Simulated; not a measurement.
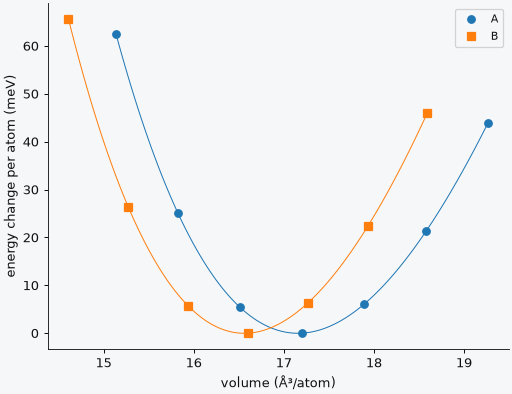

The figure compares two calculations of the energy against volume, each curve from its own zero. The first is for Al, space group Im-3m (No. 229).

The cell holds 1 atom.

Computed with an electronic-structure code: plane-wave DFT, scalar-relativistic PAW made under PBE with cores redone for the functional, no dispersion; the given relaxed cell is scaled uniformly, energy at zero smearing counts from the unscaled cell, pressure at the given Fermi-Dirac smearing is positive in compression. Level: PBEsol, no spin polarisation.

wave cutoff 420 eV; smearing width 0.1 eV; k mesh 15×15×15.

In the second, the level changes from PBEsol to revPBE, each curve being scaled from that level's own relaxed cell.

> Which of A and B is the second calculation, and what did the change do?

A. The equilibrium volume rises from 16.56 to 17.16 Å³/atom (+3.6 %) and the bulk modulus falls from 73.0 to 67.1 GPa (−8.1 %).

V0 and the bulk modulus come from third-order Birch–Murnaghan fits.

Wall-clock times: revPBE equation of state (7 runs), 0.46 to 0.66 s each on 2 threads (processor not recorded); PBEsol equation of state (7 runs), 0.55 to 0.75 s each on 2 threads of Arm Neoverse V1. This isn't a like-for-like benchmark. Some hosts were shared with other jobs. The program was a development build.
